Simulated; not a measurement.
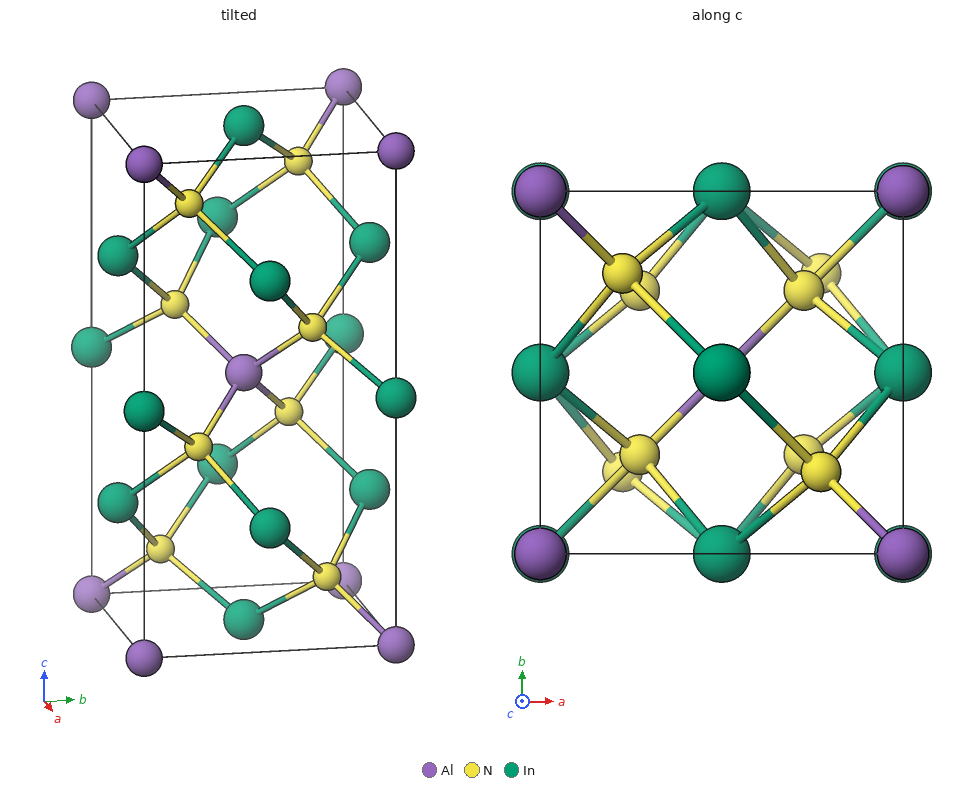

A ball-and-stick picture of a crystal structure, seen slightly off an axis and along the c axis. Thin lines show the conventional unit cell, with boundary atoms drawn in all their periodic places.

AlIn$_{3}$N$_{4}$, space group I-42m (No. 121), a = 4.844 Å, b = 4.844 Å, c = 9.614 Å, α = 90.00°, β = 90.00°, γ = 90.00°. Provenance: a structure type filled with these elements by a generator (whether the compound takes this form wasn't checked). Earlier steps of the study may have refined or changed the cell and positions. A calculation with the program used it as input.

This one geometry was computed with an electronic-structure code (DFT, plane waves, PAW) at five levels of theory: PBE0, r2SCAN, PBE, PBE with spin-orbit coupling and HSE06. It was relaxed beforehand with r2SCAN.

Which level gives the highest pressure at this volume, and what does that say about its equilibrium volume?

Answer. Highest: PBE (4.1 GPa) and PBE with spin-orbit coupling (4.0 GPa), which points to the largest equilibrium volume. Lowest, with the smallest volume: PBE0 (-1.4 GPa) and HSE06 (-1.2 GPa). Levels within 0.5 GPa of each other can't be told apart.

How does the band gap change with the level of theory?

Answer. PBE with spin-orbit coupling: a gap of 0.48 eV, direct; PBE: a gap of 0.48 eV, direct; r2SCAN: a gap of 0.80 eV, direct; HSE06: a gap of 1.48 eV, direct; PBE0: a gap of 2.12 eV, direct.

Collect the results in a table.

Answer.
| level | cutoff (eV) | k-mesh of the run's cell | gap (eV) | pressure (GPa) |
| --- | --- | --- | --- | --- |
| PBE0 | 420 | 4×4×4 | 2.12 | -1.4 |
| r2SCAN | 500 | 8×8×8 | 0.80 | 0.0 |
| PBE | 420 | 8×8×8 | 0.48 | 4.1 |
| PBE with spin-orbit coupling | 420 | 8×8×8 | 0.48 | 4.0 |
| HSE06 | 420 | 4×4×4 | 1.48 | -1.2 |

Gaps are taken on the k-mesh, the band path or extra points of each run.

Timing: 5 timed runs behind this (inputs of 8 atoms) took 17 to 55 s of wall time each (median 25 s), on 2 threads of AMD EPYC 7R13 (Zen 3), plus one NVIDIA H100 GPU for 3 of the runs. Among them: PBE band structure, 19 s on 2 threads; r2SCAN single point, 25 s on 2 threads; PBE0 single point, 51 s on one NVIDIA H100 GPU, with 2 threads; HSE06 single point, 55 s on one NVIDIA H100 GPU, with 2 threads. Each time covers all that its run computed. The hosts were shared with other jobs. The program was a development build.
